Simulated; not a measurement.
# Run report: Si3N4, field-gradient calculation (part 2 of 2)

Si3N4 (P31c, 28 atoms in the cell); DFT, PBE, plane waves, PAW, no spin polarisation; cutoff 420 eV, 4×4×5 k-mesh, Fermi–Dirac smearing of 0.02 eV. Some settings of this run were made unusual or wrong on purpose.

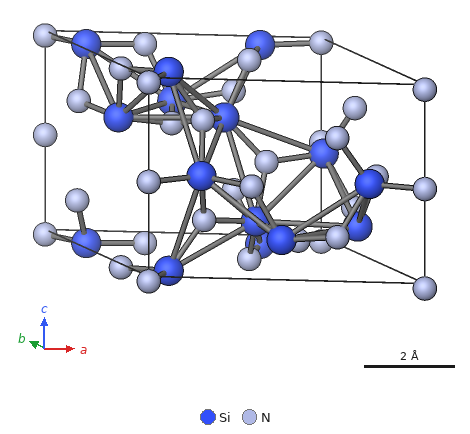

**Figure 1.** The structure (ball-and-stick view of the cell of the calculation, seen slightly off an axis).

Output, continued:
```
--- PAW observables at the nuclei: V_zz in 10²¹ V/m², potentials from the cell's mean, atoms counted from 1 ---
  atom   1  Si V_zz =    +2.524475   η = 0.7671   by run symmetry: allowed
            electrostatic potential = -1376.839362 V   contact ρ = 12809.591923 e/Å³
  atom   2  Si V_zz =    +2.524475   η = 0.7671   by run symmetry: allowed
            electrostatic potential = -1376.839362 V   contact ρ = 12809.591923 e/Å³
  atom   3  Si V_zz =    +2.524475   η = 0.7671   by run symmetry: allowed
            electrostatic potential = -1376.839362 V   contact ρ = 12809.591923 e/Å³
  atom   4  Si V_zz =    +2.524475   η = 0.7671   by run symmetry: allowed
            electrostatic potential = -1376.839362 V   contact ρ = 12809.591923 e/Å³
  atom   5  Si V_zz =    +2.524475   η = 0.7671   by run symmetry: allowed
            electrostatic potential = -1376.839362 V   contact ρ = 12809.591923 e/Å³
  atom   6  Si V_zz =    +2.524475   η = 0.7671   by run symmetry: allowed
            electrostatic potential = -1376.839362 V   contact ρ = 12809.591923 e/Å³
  atom   7  Si V_zz =    +1.212734   η = 0.4781   by run symmetry: allowed
            electrostatic potential = -1376.957703 V   contact ρ = 12809.491128 e/Å³
  atom   8  Si V_zz =    +1.212734   η = 0.4781   by run symmetry: allowed
            electrostatic potential = -1376.957703 V   contact ρ = 12809.491128 e/Å³
  atom   9  Si V_zz =    +1.212734   η = 0.4781   by run symmetry: allowed
            electrostatic potential = -1376.957703 V   contact ρ = 12809.491128 e/Å³
  atom  10  Si V_zz =    +1.212734   η = 0.4781   by run symmetry: allowed
            electrostatic potential = -1376.957703 V   contact ρ = 12809.491128 e/Å³
  atom  11  Si V_zz =    +1.212734   η = 0.4781   by run symmetry: allowed
            electrostatic potential = -1376.957703 V   contact ρ = 12809.491128 e/Å³
  atom  12  Si V_zz =    +1.212734   η = 0.4781   by run symmetry: allowed
            electrostatic potential = -1376.957703 V   contact ρ = 12809.491128 e/Å³
  atom  13  N  V_zz =    -1.318446   η = 0.0000   by run symmetry: allowed   C_q = -0.6516 MHz
            electrostatic potential = -531.392462 V   contact ρ = 1414.186128 e/Å³
  atom  14  N  V_zz =    -1.318446   η = 0.0000   by run symmetry: allowed   C_q = -0.6516 MHz
            electrostatic potential = -531.392462 V   contact ρ = 1414.186128 e/Å³
  atom  15  N  V_zz =    +2.102292   η = 0.0000   by run symmetry: allowed   C_q = +1.0390 MHz
            electrostatic potential = -531.492799 V   contact ρ = 1414.162278 e/Å³
  atom  16  N  V_zz =    +2.102292   η = 0.0000   by run symmetry: allowed   C_q = +1.0390 MHz
            electrostatic potential = -531.492799 V   contact ρ = 1414.162278 e/Å³
  atom  17  N  V_zz =    +1.326919   η = 0.5072   by run symmetry: allowed   C_q = +0.6558 MHz
            electrostatic potential = -530.831979 V   contact ρ = 1414.043609 e/Å³
  atom  18  N  V_zz =    +1.326919   η = 0.5072   by run symmetry: allowed   C_q = +0.6558 MHz
            electrostatic potential = -530.831979 V   contact ρ = 1414.043609 e/Å³
  atom  19  N  V_zz =    +1.326919   η = 0.5072   by run symmetry: allowed   C_q = +0.6558 MHz
            electrostatic potential = -530.831979 V   contact ρ = 1414.043609 e/Å³
  atom  20  N  V_zz =    +1.326919   η = 0.5072   by run symmetry: allowed   C_q = +0.6558 MHz
            electrostatic potential = -530.831979 V   contact ρ = 1414.043609 e/Å³
  atom  21  N  V_zz =    +1.326919   η = 0.5072   by run symmetry: allowed   C_q = +0.6558 MHz
            electrostatic potential = -530.831979 V   contact ρ = 1414.043609 e/Å³
  atom  22  N  V_zz =    +1.326919   η = 0.5072   by run symmetry: allowed   C_q = +0.6558 MHz
            electrostatic potential = -530.831979 V   contact ρ = 1414.043609 e/Å³
  atom  23  N  V_zz =    +1.067460   η = 0.2282   by run symmetry: allowed   C_q = +0.5276 MHz
            electrostatic potential = -531.079767 V   contact ρ = 1414.243873 e/Å³
  atom  24  N  V_zz =    +1.067460   η = 0.2282   by run symmetry: allowed   C_q = +0.5276 MHz
            electrostatic potential = -531.079767 V   contact ρ = 1414.243873 e/Å³
  atom  25  N  V_zz =    +1.067460   η = 0.2282   by run symmetry: allowed   C_q = +0.5276 MHz
            electrostatic potential = -531.079767 V   contact ρ = 1414.243873 e/Å³
  atom  26  N  V_zz =    +1.067460   η = 0.2282   by run symmetry: allowed   C_q = +0.5276 MHz
            electrostatic potential = -531.079767 V   contact ρ = 1414.243873 e/Å³
  atom  27  N  V_zz =    +1.067460   η = 0.2282   by run symmetry: allowed   C_q = +0.5276 MHz
            electrostatic potential = -531.079767 V   contact ρ = 1414.243873 e/Å³
  atom  28  N  V_zz =    +1.067460   η = 0.2282   by run symmetry: allowed   C_q = +0.5276 MHz
            electrostatic potential = -531.079767 V   contact ρ = 1414.243873 e/Å³
--- Band table (eV; the first three rows and the last of 14) ---
  k-point 0: bands = ["-5.7941", "-2.6014", "-2.6014", "-1.9828", "-1.9828", "-1.9814", "-1.8869", "-0.5441", "1.0391", "1.0391", "1.2891", "1.2891", "1.4607", "1.7337", "1.8808", "2.0621", "5.6343", "5.6343", "6.2142", "6.2142", "7.8683", "8.0563", "8.0563", "8.3892", "8.6190", "8.6190", "8.6360", "9.0582", "9.3161", "9.7434", "9.7876", "9.7876", "10.5472", "10.5472", "11.6696", "11.6696", "12.2729", "12.3847", "12.4915", "12.4915", "12.6007", "12.6007", "13.3844", "13.3844", "13.8992", "13.8992", "14.2580", "14.5952", "14.7270", "14.7270", "14.8867", "14.9915", "14.9915", "15.5399", "15.8153", "15.9825", "15.9825", "16.4012", "16.4012", "16.8727", "17.0812", "17.0812", "17.3519", "18.3520", "24.1980", "24.1980", "25.9481", "25.9481", "26.0729", "26.2236", "27.3023", "27.7869", "27.7869", "28.1851", "28.1851", "28.9402", "28.9402", "29.2907", "29.2907", "29.5694", "30.4106", "30.4285", "30.6373", "31.0587", "31.0587", "31.3736", "31.3736", "31.6249", "33.0421", "33.2050", "33.2050", "33.3049"]
  k-point 1: bands = ["-5.5752", "-2.7267", "-2.4093", "-2.4093", "-1.8182", "-1.8182", "-1.7202", "-0.4653", "0.4594", "0.4594", "0.8249", "0.8249", "1.5296", "1.6376", "2.0280", "2.1686", "6.4257", "6.4257", "6.8008", "6.8008", "7.7127", "8.2239", "8.2239", "8.2456", "8.7396", "8.7799", "8.7799", "9.4770", "9.6283", "9.6498", "9.6498", "10.4319", "10.6143", "10.6143", "11.4154", "11.4154", "11.5779", "11.5779", "12.0681", "12.2068", "12.9323", "12.9323", "13.3856", "13.3856", "13.7506", "13.7506", "13.9119", "14.4218", "14.4218", "14.6335", "14.9625", "14.9625", "15.0639", "15.1451", "15.4072", "16.0511", "16.0511", "16.3674", "16.3674", "16.9043", "16.9043", "16.9719", "17.0632", "17.8672", "24.5914", "24.5914", "26.3333", "26.4133", "26.4133", "26.5214", "27.6785", "27.6785", "28.1209", "28.3210", "28.3210", "29.2376", "29.2376", "29.5823", "29.5823", "29.5873", "30.2114", "30.2267", "31.0370", "31.0370", "31.0864", "31.5009", "31.5434", "31.5434", "32.2281", "32.5356", "32.5356", "32.9853"]
  k-point 2: bands = ["-4.9341", "-3.9287", "-1.8847", "-1.8847", "-1.5012", "-1.5012", "-1.2658", "-0.7167", "-0.3697", "-0.3697", "-0.0525", "-0.0525", "1.3033", "1.4224", "2.4050", "2.4853", "7.7673", "7.7822", "7.7822", "7.9090", "7.9090", "8.0398", "8.5101", "8.5101", "9.0704", "9.0704", "9.3426", "9.4108", "9.4108", "9.6441", "10.0064", "10.0064", "10.3148", "11.2498", "11.2962", "11.2962", "11.5272", "11.5272", "12.0758", "12.0758", "12.0790", "12.1662", "12.6788", "12.6788", "13.1079", "13.7677", "13.7677", "13.8530", "13.9443", "13.9443", "14.5370", "14.7050", "15.2725", "15.2725", "15.7845", "15.7845", "15.8637", "16.5117", "16.5663", "16.5663", "16.7540", "16.7540", "17.1045", "17.2775", "25.6298", "25.6298", "26.6738", "26.6738", "26.9161", "26.9560", "28.1169", "28.1169", "28.5607", "28.7280", "28.7975", "28.7975", "29.4889", "29.4889", "29.9513", "29.9513", "30.5259", "30.5259", "30.5652", "30.8436", "31.2925", "31.2925", "31.6011", "31.6011", "31.6161", "31.9328", "31.9328", "32.1815"]
  k-point 13: bands = ["-4.8789", "-3.9903", "-3.8818", "-1.9053", "-1.5683", "-1.2783", "-0.7714", "-0.1423", "0.5917", "0.7790", "0.8414", "1.1703", "1.2409", "1.7273", "1.7500", "1.9406", "6.0750", "6.1963", "6.4017", "6.7402", "7.3137", "7.4675", "7.8466", "8.0298", "8.6987", "8.7749", "9.1468", "9.1835", "9.4824", "9.5395", "9.8449", "10.4332", "10.7496", "11.0874", "11.6099", "12.0041", "12.2205", "12.3350", "12.4241", "12.6424", "12.9264", "13.2474", "13.3764", "13.6792", "13.7753", "13.9434", "13.9757", "14.1318", "14.2590", "14.5594", "14.6268", "15.0178", "15.1268", "15.3572", "15.3815", "15.5946", "15.7075", "16.1912", "16.2410", "16.6082", "16.6504", "16.8292", "17.0716", "17.8334", "24.7813", "25.0221", "25.7295", "26.0901", "26.7619", "27.4422", "27.4498", "27.6735", "28.1439", "28.2218", "28.4423", "28.5601", "28.8436", "29.0121", "29.5478", "29.9668", "30.1253", "30.3072", "30.5796", "30.6691", "31.2121", "31.6967", "31.8033", "32.1005", "32.3088", "32.6221", "32.7865", "32.9285"]
--- Löwdin populations: 28 sites ---
  site symbol       q [e]
     0     Si      2.1645
     1     Si      2.1645
     2     Si      2.1645
     3     Si      2.1645
     4     Si      2.1645
     5     Si      2.1645
     6     Si      2.1928
     7     Si      2.1928
     8     Si      2.1928
     9     Si      2.1928
    10     Si      2.1928
    11     Si      2.1928
    12      N      6.2493
    13      N      6.2493
    14      N      6.2663
    15      N      6.2663
    16      N      6.2313
    17      N      6.2313
    18      N      6.2313
    19      N      6.2313
    20      N      6.2313
    21      N      6.2313
    22      N      6.2437
    23      N      6.2437
    24      N      6.2437
    25      N      6.2437
    26      N      6.2437
    27      N      6.2437
  spilling = 0.015430 (of n_electrons = 128.000000)
```

File populations.tsv:
```
# site	symbol	l	j	q
# orbitals = lowdin
# n_electrons = 128.000000
# spilling = 0.015430
0	Si	0_3S	-	0.547286
0	Si	1_3P	-	1.617237
1	Si	0_3S	-	0.547286
1	Si	1_3P	-	1.617237
2	Si	0_3S	-	0.547286
2	Si	1_3P	-	1.617237
3	Si	0_3S	-	0.547286
3	Si	1_3P	-	1.617237
4	Si	0_3S	-	0.547286
4	Si	1_3P	-	1.617237
5	Si	0_3S	-	0.547286
5	Si	1_3P	-	1.617237
6	Si	0_3S	-	0.547396
6	Si	1_3P	-	1.645364
7	Si	0_3S	-	0.547396
7	Si	1_3P	-	1.645364
8	Si	0_3S	-	0.547396
8	Si	1_3P	-	1.645364
9	Si	0_3S	-	0.547396
9	Si	1_3P	-	1.645364
10	Si	0_3S	-	0.547396
10	Si	1_3P	-	1.645364
11	Si	0_3S	-	0.547396
11	Si	1_3P	-	1.645364
12	N	0_2S	-	1.255775
12	N	1_2P	-	4.993480
13	N	0_2S	-	1.255775
13	N	1_2P	-	4.993480
14	N	0_2S	-	1.270123
14	N	1_2P	-	4.996148
15	N	0_2S	-	1.270123
15	N	1_2P	-	4.996148
16	N	0_2S	-	1.258154
16	N	1_2P	-	4.973183
17	N	0_2S	-	1.258154
17	N	1_2P	-	4.973183
18	N	0_2S	-	1.258154
18	N	1_2P	-	4.973183
19	N	0_2S	-	1.258154
19	N	1_2P	-	4.973183
20	N	0_2S	-	1.258154
20	N	1_2P	-	4.973183
21	N	0_2S	-	1.258154
21	N	1_2P	-	4.973183
22	N	0_2S	-	1.255963
22	N	1_2P	-	4.987728
23	N	0_2S	-	1.255963
23	N	1_2P	-	4.987728
24	N	0_2S	-	1.255963
24	N	1_2P	-	4.987728
25	N	0_2S	-	1.255963
25	N	1_2P	-	4.987728
26	N	0_2S	-	1.255963
26	N	1_2P	-	4.987728
27	N	0_2S	-	1.255963
27	N	1_2P	-	4.987728
```

Outcome:

```json
{"quantity": "outcome", "value": "converged"}
{"quantity": "space group (tolerance 0.01 Å)", "value": "P31c (159)"}
{"quantity": "electrons treated", "value": "128"}
{"quantity": "free energy", "value": "−13649.4059 eV"}
{"quantity": "Fermi energy", "value": "21.345 eV"}
{"quantity": "gap on the k-point mesh", "value": "5.73 eV"}
{"quantity": "pressure", "value": "573.40 GPa"}
{"quantity": "field gradient V_zz (10²¹ V/m²)", "value": "Si 2.52, Si 2.52, Si 2.52, Si 2.52, Si 2.52, Si 2.52, Si 1.21, Si 1.21 (the first 8 of 28 sites)"}
{"quantity": "largest force (length of the vector)", "value": "11.939 eV/Å"}
{"quantity": "wall time", "value": "50 s"}
{"quantity": "peak memory", "value": "0.47 GiB"}
```

Diagnosis:

The input was spoiled on purpose: a lattice far too small (`crystal.lattice`). The atoms are squeezed together and the pressure is enormous. The program still converged; that alone doesn't make its numbers results for the intended system. The source structure is a doubtful database entry.

Hardware used: one thread of Arm Neoverse V1. The host was shared, and the program was a development build.
